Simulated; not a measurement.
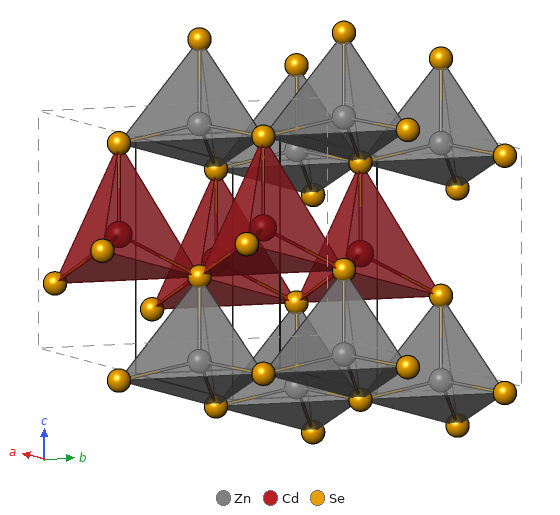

Polyhedra are drawn about Cd and Zn (bonds: Cd–Se below 3 Å and Se–Zn below 2.8 Å); other atoms are plain spheres.

The compound is ZnCdSe₂ (space group P3m1, No. 156), taken as the input geometry of an electronic-structure calculation (not necessarily at equilibrium); the starting structure was generated, so it need not be a known form of this composition.

### What figure surrounds each Cd or Zn atom, and what does it share with the other drawn polyhedra?

Cd: CdSe4 tetrahedron, sharing corners with twelve neighbours; Zn: ZnSe4 tetrahedron, sharing corners with twelve neighbours.

### What is the connectivity of the polyhedra: isolated, groups, chains, layers or framework?

They form a three-dimensional framework of corner-sharing tetrahedra.

### How far apart are the centres of linked polyhedra?

Centre to centre across a shared corner: 4.15 to 4.23 Å.

The HSE06 single point behind this (4 atoms in its input) took 30 s on 4 threads (processor not recorded). The command was `dft run input.yaml --threads 4 --pin off --max-ram 3686MiB --backend cpu --events-out ev --progress --plain --runs-dir out`. The program was a development build.
